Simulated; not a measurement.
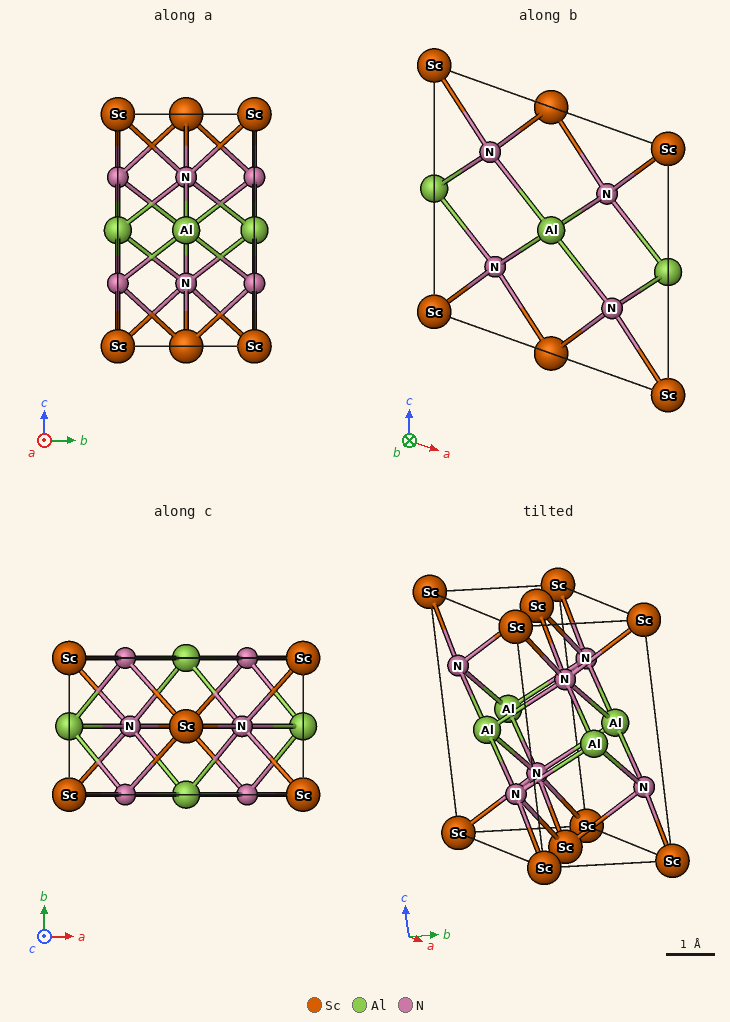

A ball-and-stick rendering, viewed along the a axis, along the b axis, along the c axis and slightly off an axis. One conventional unit cell is framed, with atoms on its boundary repeated.

Lattice parameters: a = 5.260 Å, b = 2.894 Å, c = 5.219 Å, α = 90.00°, β = 109.63°, γ = 90.00°.

Express the structure as a table of Wyckoff sites, with free fractional coordinates to two decimals.

Space group C2/m (No. 12).
| atom | site | x | y | z |
| --- | --- | --- | --- | --- |
| Sc | 2a | 0.00 | 0.00 | 0.00 |
| Al | 2d | 0.00 | 0.50 | 0.50 |
| N | 4i | 0.76 | 0.00 | 0.27 |

The initial geometry was a structure type filled with these elements by a generator (whether the compound takes this form wasn't checked). The cell was then strained or its atoms displaced on purpose. It was the input of a calculation with the program.

At this level of theory the cell isn't at rest (compressed, at 16 GPa), so its distances can differ from those at equilibrium, the more so the softer the solid.

Run time: the PBE single point behind this (4 atoms in its input) needed 4.9 s on 4 threads of Arm Neoverse N1, with a peak memory of 0.45 GiB. The command was `dft run input.yaml --threads 4 --pin off --max-ram 3686MiB --backend cpu --events-out ev --progress --plain --runs-dir out`. The host was shared, and the program was a development build.
